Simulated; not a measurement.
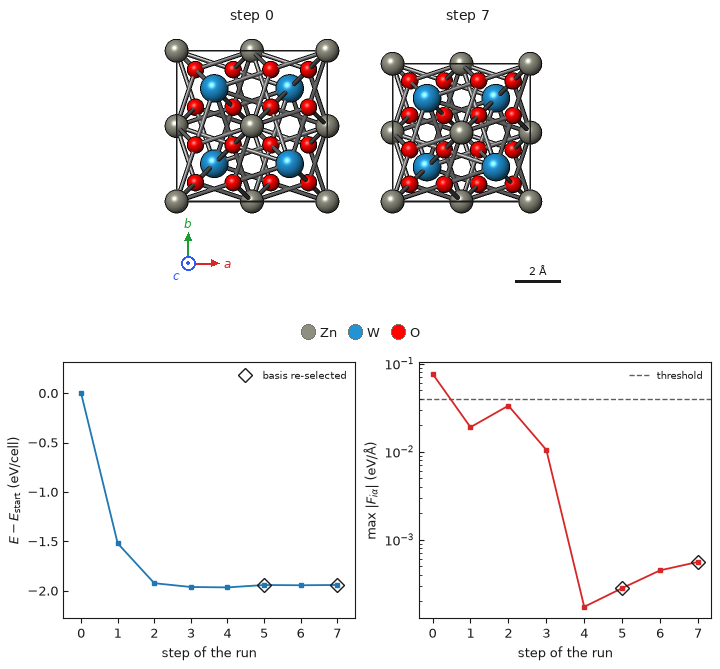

First and last geometry of a relaxation of solid ZnWO₄ (built on the MgInCu4 type) (coarse preliminary run), with the history of the run. Style: ball-and-stick. Shown: the conventional cell (4 times the calculation's cell), along the c axis. Lengths and directions refer to the drawn axes.

Case: MgInCu4 type (F-43m, No. 216).

Method: DFT PBE, scalar-relativistic, plane waves, PAW.

The input:
```yaml
crystal:
  lattice:
    - [0.0, 3.380930856, 3.380930856]
    - [3.380930856, 0.0, 3.380930856]
    - [3.380930856, 3.380930856, 0.0]
  atoms:
    - { symbol: Zn, position: [0.0, 0.0, 0.0] }
    - { symbol: W, position: [0.75, 0.75, 0.75] }
    - { symbol: O, position: [0.375, 0.875, 0.375] }
    - { symbol: O, position: [0.375, 0.375, 0.875] }
    - { symbol: O, position: [0.375, 0.375, 0.375] }
    - { symbol: O, position: [0.875, 0.375, 0.375] }
basis:
  ecutwfc: 420
kpoints:
  mp_grid: { grid: [4, 4, 4] }
hamiltonian:
  xc: pbe
scf:
  occupations: { method: gaussian, width: 0.1 }
  lower_state_search: "off"
output:
  forces: true
  stress: true
  eigenvalues: true
relax:
  adjacent_minimum: "off"
  f_tol: 0.04
  max_steps: 70
  cell: { stress_tol: 0.4 }
```

Command:
```bash
dft run input.yaml --threads 1 --pin off --max-ram 2560MiB --backend cpu --events-out ev --progress --plain --runs-dir out
```

**Did the run converge, and what did it change?**

It converged. The largest moves relative to the cell, 0.005 Å, are those of O3, O4, O5 and O6. O5 goes along [1 −1 1]. W and Zn stay in place. The drawn cell changes as follows: a = b = c 6.762 → 6.175 Å (−8.7 %); the volume changes by −23.8 %. Among the contacts that change: Zn1–W2 2.928 → 2.674 Å, W2–O3 2.803 → 2.559 Å, Zn1–O3 2.803 → 2.561 Å. The space group stays F-43m (No. 216). The energy falls by 1.941 eV per cell of the calculation in 5 accepted moves (7 points after the start). The largest force component goes from 0.077 to 0.00056 eV/Å. The pressure goes from −26.07 to −0.02 GPa. The SCF was repeated twice at an unchanged geometry on a basis and grid sized afresh for the cell, which shifted the energy by 24.1 meV per cell of the calculation at most. Cost: 17 s on 1 thread of Arm Neoverse V1 (shared host), peak memory 0.35 GiB.

| step | E − E(0), meV/atom | largest force component, eV/Å | pressure, GPa | volume, Å³/atom | note |
| --- | --- | --- | --- | --- | --- |
| 0 | 0.00 | 0.0769 | -26.07 | 12.882 |  |
| 1 | -253.30 | 0.0190 | -15.93 | 11.088 |  |
| 2 | -320.51 | 0.0334 | 7.85 | 9.470 |  |
| 3 | -326.92 | 0.0105 | -1.25 | 9.932 |  |
| 4 | -327.59 | 0.0002 | -0.01 | 9.862 |  |
| 5 | -323.56 | 0.0003 | -0.92 | 9.862 | same geometry, new basis |
| 6 | -323.96 | 0.0004 | 0.03 | 9.811 |  |
| 7 | -323.52 | 0.0006 | -0.02 | 9.811 | same geometry, new basis |
